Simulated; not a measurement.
# What a change does: single-point calculation on In₇CdP₇

System: In₇CdP₇ (defect cell, 15 atoms in the cell, total charge +2).
Method of run A: DFT, PBEsol, plane waves, PAW, no spin polarisation.

Text and figures count atoms from 1; the logs count them from 0 in places.

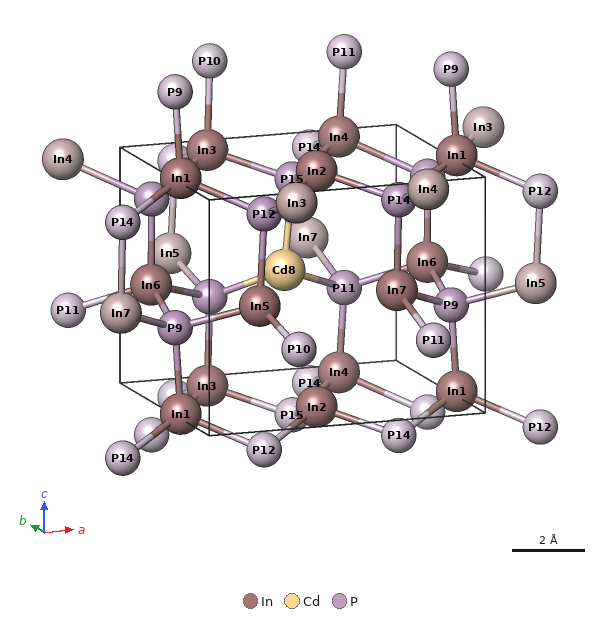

Figure 1. The structure as given in the input (ball-and-stick view of the cell of the calculation, seen slightly off an axis; neighbours outside the cell are drawn fainter; atoms are numbered from 1 in the order of the input). Near neighbours in the crystal (not all of them lie inside the picture): In has 4 P at 2.35 to 2.81 Å; In has 3 P at 2.43 to 2.72 Å; Cd has 3 P at 2.39 to 2.79 Å; P has 4 In at 2.36 to 2.75 Å; P has 1 Cd at 2.39 to 2.79 Å and 3 In at 2.35 to 2.81 Å.

## Input file, run A
```yaml
crystal:
  lattice:
    - [8.298242, 0.000000, 0.000000]
    - [0.000001, 7.186488, 0.000000]
    - [0.000000, 0.000000, 6.808095]
  atoms:
    - { symbol: In, position: [0.004127, 0.332707, 0.017913] }
    - { symbol: In, position: [0.497044, 0.333902, 0.001135] }
    - { symbol: In, position: [0.261350, 0.829217, 0.001569] }
    - { symbol: In, position: [0.738102, 0.829630, 0.012305] }
    - { symbol: In, position: [0.235516, 0.163120, 0.491491] }
    - { symbol: In, position: [0.999867, 0.651084, 0.495231] }
    - { symbol: In, position: [0.741898, 0.191634, 0.503321] }
    - { symbol: Cd, position: [0.484332, 0.657043, 0.510025] }
    - { symbol: P, position: [0.986429, 0.340039, 0.383569] }
    - { symbol: P, position: [0.275441, 0.846485, 0.373897] }
    - { symbol: P, position: [0.759172, 0.835202, 0.368776] }
    - { symbol: P, position: [0.252685, 0.165220, 0.879430] }
    - { symbol: P, position: [0.000184, 0.646637, 0.859602] }
    - { symbol: P, position: [0.734453, 0.147703, 0.897518] }
    - { symbol: P, position: [0.515240, 0.663331, 0.891122] }
kpoints:
  mp_grid: { grid: [2, 2, 2], shift: [0.5, 0.5, 0.5] }
basis: { ecutrho_ratio: 6 }
hamiltonian:
  xc: pbesol
total_charge: 2
scf:
  occupations: { method: fermi_dirac, width: 0.01 }
  max_iter: 70
output:
  forces: true
  eigenvalues: true
  stress: true
```

Command:
```bash
dft run in.yaml --threads 8 --pin off --max-ram 13300MiB --runs-dir r --events-out ev --progress --plain
```

Hardware: 8 threads of AMD EPYC, 14 GiB of memory available, shared host.

## Output, shortened to warnings, some set-up lines, iterations and results (run A)
```
Basis set: ecut = 420 eV, 7937 PW (Γ), exchange–correlation on 144×120×120 points (8 copies of the dense FFT grid, shifted against one another)
Symmetry: 1 space group operations
k-points: 4 of 8 (time reversal used)
Initial density: superposition of atomic densities (neutral atoms scaled as one to the charged cell's electrons: chi_scale 0, normalization atom), corrected by the library's trained network
[...]
SCF iter   1: F=—  HF=-52056.440320 eV  |F-HF|=—  |Δ(HF+E_count)|=         —  Δρ=3.30e-2  dr2=6.22e0  ethr=1.77e-3  ⟨swp⟩=8.2  Hψ=1503  notcnv=0  defer=14
SCF iter   2: F=—  HF=-52054.274935 eV  |F-HF|=—  |Δ(HF+E_count)|=    2.17e0  Δρ=7.62e-3  dr2=5.60e-1  ethr=1.77e-3  ⟨swp⟩=3.0  Hψ=742  notcnv=0  defer=35
SCF iter   3: F=—  HF=-52054.096776 eV  |F-HF|=—  |Δ(HF+E_count)|=   1.78e-1  Δρ=3.03e-3  dr2=6.89e-2  ethr=3.89e-4  ⟨swp⟩=4.0  Hψ=625  notcnv=0  defer=19
SCF iter   4: F=—  HF=-52054.081599 eV  |F-HF|=—  |Δ(HF+E_count)|=   1.52e-2  Δρ=1.38e-3  dr2=2.82e-2  ethr=4.79e-5  ⟨swp⟩=4.0  Hψ=821  notcnv=0  defer=19
SCF iter   5: F=—  HF=-52054.077972 eV  |F-HF|=—  |Δ(HF+E_count)|=   3.63e-3  Δρ=4.74e-4  dr2=1.83e-3  ethr=1.96e-5  ⟨swp⟩=3.0  Hψ=423  notcnv=0  defer=19
SCF iter   6: F=—  HF=-52054.078169 eV  |F-HF|=—  |Δ(HF+E_count)|=   1.97e-4  Δρ=2.13e-4  dr2=4.52e-4  ethr=1.27e-6  ⟨swp⟩=2.2  Hψ=422  notcnv=0  defer=19
SCF iter   7: F=—  HF=-52054.078252 eV  |F-HF|=—  |Δ(HF+E_count)|=   8.26e-5  Δρ=8.43e-5  dr2=5.90e-5  ethr=3.14e-7  ⟨swp⟩=2.0  Hψ=402  notcnv=0  defer=19
SCF iter   8: F=—  HF=-52054.078035 eV  |F-HF|=—  |Δ(HF+E_count)|=   2.17e-4  Δρ=3.05e-5  dr2=8.22e-6  ethr=4.10e-8  ⟨swp⟩=3.0  Hψ=518  notcnv=0  defer=19
SCF iter   9: F=—  HF=-52054.078037 eV  |F-HF|=—  |Δ(HF+E_count)|=   2.49e-6  Δρ=9.68e-6  dr2=8.36e-7  ethr=5.71e-9  ⟨swp⟩=2.8  Hψ=473  notcnv=0  defer=19
SCF iter  10: F=—  HF=-52054.078037 eV  |F-HF|=—  |Δ(HF+E_count)|=   3.70e-7  Δρ=5.07e-6  dr2=2.00e-7  ethr=5.80e-10  ⟨swp⟩=3.0  Hψ=561  notcnv=0  defer=19
SCF iter  11: F=-52054.078037 eV  HF=-52054.078037 eV  |F-HF|=1.25e-8  |Δ(HF+E_count)|=   5.32e-8  Δρ=1.44e-6  dr2=1.57e-8  ethr=6.94e-11  ⟨swp⟩=15.0  Hψ=1424  notcnv=0
SCF 1 converged in 11 iterations: F = -52054.078037 eV  dr2 = 1.57e-8
SCF converged after 11 iterations
Free energy (F): -52054.078037 eV
Harris-Foulkes:  -52054.078037 eV  (|F-HF|=1.25e-8)
Internal energy: -52054.078028 eV  (E = F + TS)
E sigma→0 (E₀):  -52054.078033 eV
Entropy (-TS):   -0.000010 eV (-0.001 meV/atom)
Fermi energy:    6.044589 eV
--- Per-component energies (eV) ---
  E_band       = -995.192104
  E_kinetic    = 2669.092273
  E_local      = -14310.800832  (includes V_loc(G=0)·N_el)
  E_nonlocal   = 2849.368757
  E_hartree    = 5912.132450
  E_xc         = -2072.125910
  E_vxc        = -1313.019260  (∫ρ·V_xc dr)
  E_paw        = -36481.242727  (= ΣΔE_a)
  E_vpaw       = -2714.101043  (= ΣTr[D̂ρ^β])
  E_aug_tail   = 0.000018  (compensation charges beyond the density's cutoff)
  E_ewald      = -10622.818006
  E_core_change = 2.315950  (= ΣΔE_core)
  E_smearing   = -0.000010  (= −TS)
  E_closure    = 0.000000  (closes the sum)
  E_deformation_potential = 24.656352  (in the stress; not in F)
  Σ components = -52054.078037   (vs F -52054.078037, Δ=0.00e0)
--- Forces (eV/Å), atoms counted from 1 ---
  atom   1  In    -0.53244890    -0.48440330    -0.93562969
  atom   2  In     0.00154036     0.10716566    -0.45829170
  atom   3  In    -0.68757103    -0.34147398    -0.39210749
  atom   4  In     1.80332842    -0.51612763    -0.22083464
  atom   5  In    -0.28892439     0.08681011     1.03308200
  atom   6  In     0.48586767     2.22415293     0.16943822
  atom   7  In    -0.43399395    -1.55583157     0.92527308
  atom   8  Cd     1.27743302     0.43572562     0.55572990
  atom   9  P      0.84974117    -0.91440919    -0.82709108
  atom  10  P     -1.09238167    -0.59872148    -0.51788538
  atom  11  P     -0.67251806     0.15766851     1.07824026
  atom  12  P     -0.33257951    -0.02696365    -0.13233863
  atom  13  P      0.10021169     1.16415834     1.15200591
  atom  14  P      0.95086621     1.40915560    -0.64170953
  atom  15  P     -1.42857689    -1.14688105    -0.78788616
  max |Σ_I F_I| component: 2.49e-5 eV/Å
--- Stress (GPa, compression-positive) ---
        0.741612      -0.251351       0.744529
       -0.251351       2.353929       0.132534
        0.744529       0.132534       0.381989
  P = ⅓ Tr σ = 1.1592 GPa (11.592 kbar)
```

The input of run B differs as follows (lines with − go, lines with + come):
```diff
-basis: { ecutrho_ratio: 6 }
+basis: { xc_grid: 2 }
-total_charge: 2
+total_charge: 1
+  write_density: true
+  write_potential: true
+  elf: true
+  volumetric_format: npy
```

How does run B compare with run A?

The total energies belong to different systems, so their difference says nothing on which is more stable or more accurate. The largest force goes from 2.283 to 2.226 eV/Å. A charged cell is computed with a uniform neutralising background, so its energy and pressure depend on the cell and aren't those of a real crystal. The SCF takes 18 iterations against 11.

## Output, shortened to warnings, some set-up lines, iterations and results (run B)
```
Basis set: ecut = 420 eV, 7937 PW (Γ), exchange–correlation on 120×100×96 points (8 copies of the dense FFT grid, shifted against one another)
Symmetry: 1 space group operations
k-points: 4 of 8 (time reversal used)
Initial density: superposition of atomic densities (neutral atoms scaled as one to the charged cell's electrons: chi_scale 0, normalization atom), corrected by the library's trained network
[...]
SCF iter   1: F=—  HF=-52048.508030 eV  |F-HF|=—  |Δ(HF+E_count)|=         —  Δρ=1.64e-2  dr2=1.65e0  ethr=1.77e-3  ⟨swp⟩=8.2  Hψ=1530  notcnv=0  defer=13
SCF iter   2: F=—  HF=-52048.456207 eV  |F-HF|=—  |Δ(HF+E_count)|=   5.18e-2  Δρ=2.09e-2  dr2=1.73e0  ethr=1.14e-3  ⟨swp⟩=3.0  Hψ=744  notcnv=0  defer=38
SCF iter   3: F=—  HF=-52047.929720 eV  |F-HF|=—  |Δ(HF+E_count)|=   5.26e-1  Δρ=3.29e-3  dr2=1.08e-1  ethr=1.14e-3  ⟨swp⟩=2.2  Hψ=629  notcnv=0  defer=38
SCF iter   4: F=—  HF=-52047.916398 eV  |F-HF|=—  |Δ(HF+E_count)|=   1.33e-2  Δρ=2.10e-3  dr2=5.32e-2  ethr=7.47e-5  ⟨swp⟩=4.0  Hψ=719  notcnv=0  defer=39
SCF iter   5: F=—  HF=-52047.912142 eV  |F-HF|=—  |Δ(HF+E_count)|=   4.26e-3  Δρ=1.28e-3  dr2=2.56e-2  ethr=3.67e-5  ⟨swp⟩=2.0  Hψ=442  notcnv=0  defer=39
[... 9 lines ...]
SCF iter  15: F=—  HF=-52047.907256 eV  |F-HF|=—  |Δ(HF+E_count)|=   2.03e-7  Δρ=7.13e-6  dr2=6.92e-7  ethr=1.32e-9  ⟨swp⟩=2.5  Hψ=575  notcnv=0  defer=39
SCF iter  16: F=—  HF=-52047.907256 eV  |F-HF|=—  |Δ(HF+E_count)|=   8.63e-8  Δρ=4.56e-6  dr2=2.98e-7  ethr=4.77e-10  ⟨swp⟩=2.0  Hψ=580  notcnv=0  defer=39
SCF iter  17: F=—  HF=-52047.907256 eV  |F-HF|=—  |Δ(HF+E_count)|=   2.31e-8  Δρ=3.08e-6  dr2=1.31e-7  ethr=2.06e-10  ⟨swp⟩=2.0  Hψ=391  notcnv=0  defer=39
SCF iter  18: F=-52047.907256 eV  HF=-52047.907256 eV  |F-HF|=3.91e-8  |Δ(HF+E_count)|=   1.18e-8  Δρ=2.04e-6  dr2=5.62e-8  ethr=6.90e-11  ⟨swp⟩=19.8  Hψ=2688  notcnv=0
SCF 1 converged in 18 iterations: F = -52047.907256 eV  dr2 = 5.62e-8
SCF converged after 18 iterations
Free energy (F): -52047.907256 eV
Harris-Foulkes:  -52047.907256 eV  (|F-HF|=3.91e-8)
Internal energy: -52047.900803 eV  (E = F + TS)
E sigma→0 (E₀):  -52047.904030 eV
Entropy (-TS):   -0.006453 eV (-0.430 meV/atom)
Fermi energy:    6.219451 eV
--- Per-component energies (eV) ---
  E_band       = -990.767140
  E_kinetic    = 2680.897427
  E_local      = -14309.813176  (includes V_loc(G=0)·N_el)
  E_nonlocal   = 2852.163879
  E_hartree    = 5913.223047
  E_xc         = -2081.428161
  E_vxc        = -1325.115438  (∫ρ·V_xc dr)
  E_paw        = -36482.441974  (= ΣΔE_a)
  E_vpaw       = -2715.346399  (= ΣTr[D̂ρ^β])
  E_aug_tail   = 0.000211  (compensation charges beyond the density's cutoff)
  E_ewald      = -10622.818006
  E_core_change = 2.315950  (= ΣΔE_core)
  E_smearing   = -0.006453  (= −TS)
  E_closure    = 0.000000  (closes the sum)
  E_deformation_potential = 12.328176  (in the stress; not in F)
  Σ components = -52047.907256   (vs F -52047.907256, Δ=0.00e0)
--- Forces (eV/Å), atoms counted from 1 ---
  atom   1  In    -0.53136138    -0.53431578    -0.86581050
  atom   2  In     0.01604718     0.09058474    -0.03872250
  atom   3  In    -0.65174335    -0.36946316    -0.32047913
  atom   4  In     1.82984686    -0.58163533    -0.12081436
  atom   5  In     0.09997597     0.33848627     0.79902766
  atom   6  In     0.48862039     2.17112816     0.05082921
  atom   7  In    -0.88405673    -1.35724421     0.65875427
  atom   8  Cd     1.32416268     0.13560062     0.43316935
  atom   9  P      0.91914031    -0.89118148    -0.73027864
  atom  10  P     -1.27545924    -0.69016215    -0.46360376
  atom  11  P     -0.53420898     0.18379762     1.16556468
  atom  12  P     -0.38287041    -0.04990674    -0.16446814
  atom  13  P      0.06960057     1.17127803     1.14046036
  atom  14  P      0.96765891     1.43483414    -0.72821786
  atom  15  P     -1.45537760    -1.05171525    -0.81539424
  max |Σ_I F_I| component: 8.55e-5 eV/Å
--- Stress (GPa, compression-positive) ---
       -0.176917      -0.228706       0.751132
       -0.228706       1.861427       0.226464
        0.751132       0.226464      -0.088326
  P = ⅓ Tr σ = 0.5321 GPa (5.321 kbar)
```

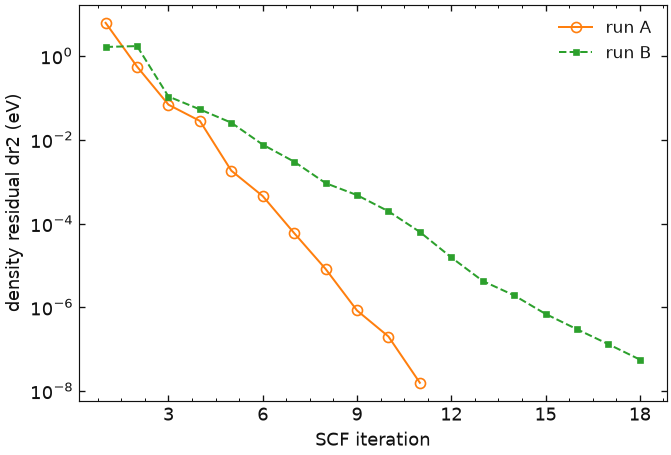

Figure 2. Convergence of the two runs: density residual dr2 against the SCF iteration. Run A takes 11 iterations in all, and run B takes 18.

## The two runs side by side

```tsv
quantity	run A	run B
outcome	converged	converged
free energy per atom (eV)	−3470.2719	−3469.8605
largest force (eV/Å)	2.283	2.226
SCF iterations	11	18
irreducible k-points	4	4
plane waves at Γ	7937	7937
wall time (shared host)	1.4 s	2.3 s
```
